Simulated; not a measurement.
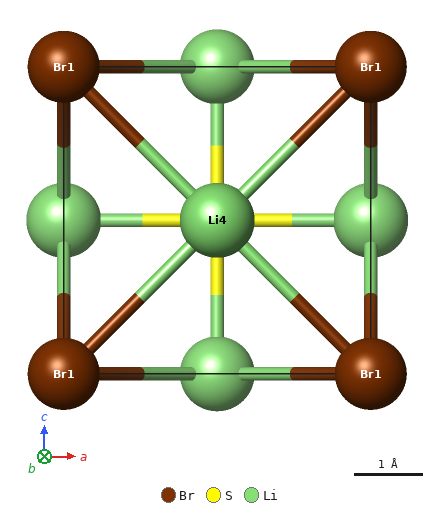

This is the input geometry for a relaxation of a crystal of Li$_{3}$SBr (built on the antiperovskite type). Style: ball-and-stick. Shown: the cell of the calculation, along the b axis.

The calculation used an electronic-structure code, DFT, PBEsol, plane waves, PAW.

Input file:
```yaml
crystal:
  lattice:
    - [4.5376988, 0.0, 0.0]
    - [0.0, 4.5376988, 0.0]
    - [0.0, 0.0, 4.5376988]
  atoms:
    - { symbol: Br, position: [0.0, 0.0, 0.0] }
    - { symbol: S, position: [0.5, 0.5, 0.5] }
    - { symbol: Li, position: [0.5, 0.5, 0.0] }
    - { symbol: Li, position: [0.5, 0.0, 0.5] }
    - { symbol: Li, position: [0.0, 0.5, 0.5] }
kpoints:
  mp_grid: { grid: [6, 6, 6] }
hamiltonian:
  xc: pbesol
scf:
  occupations: { method: fermi_dirac, width: 0.03 }
relax:
  f_tol: 0.01
  cell: {}
  max_steps: 120
output:
  write_density: true
  write_potential: true
  elf: true
  volumetric_format: npy
```

Run as
```bash
dft run input.yaml --threads 2 --pin off --max-ram 20275MiB --backend cpu --events-out ev --progress --plain --runs-dir out
```

**Predict the outcome.**

Over 2 accepted moves (3 points after the start) the energy falls by 11.3 meV per cell of the calculation. All forces vanish by symmetry, so only the cell relaxes. Pressure: 1.12 GPa at the start and 0.02 GPa at the end. At 1 point the geometry stayed and the basis and grid were re-selected for the new cell (energy shift of 0.1 meV per cell of the calculation at most each time). The atoms keep their places relative to the cell (all moves are under 0.005 Å). Cell: a = b = c 4.538 → 4.590 Å (+1.2 %). Volume +3.5 %. Near-neighbour distances that change, for instance: Br1–Li3 3.209 → 3.246 Å, S2–Li3 2.269 → 2.295 Å. The space group stays Pm-3m (No. 221). The run took 2.5 s on 2 threads of AMD EPYC 7R13 Processor (Zen 3), with other jobs on the host, peak memory 0.58 GiB.

Final geometry:

```xyz
5
Lattice="4.5899 0.0000 0.0000 0.0000 4.5899 0.0000 0.0000 0.0000 4.5899" Properties=species:S:1:pos:R:3 pbc="T T T"
Br    4.5899    4.5899    4.5899
S     2.2950    2.2950    2.2950
Li    2.2950    2.2950    4.5899
Li    2.2950    4.5899    2.2950
Li    4.5899    2.2950    2.2950
```

The end point in the same view:

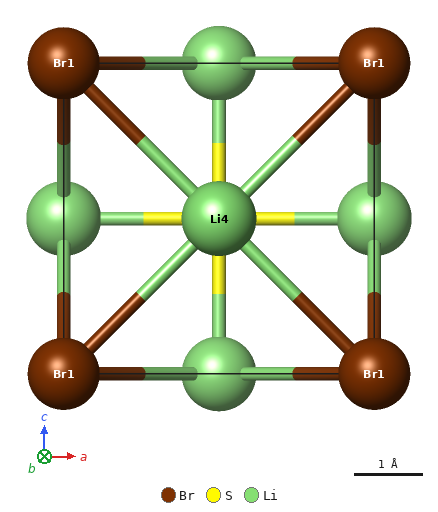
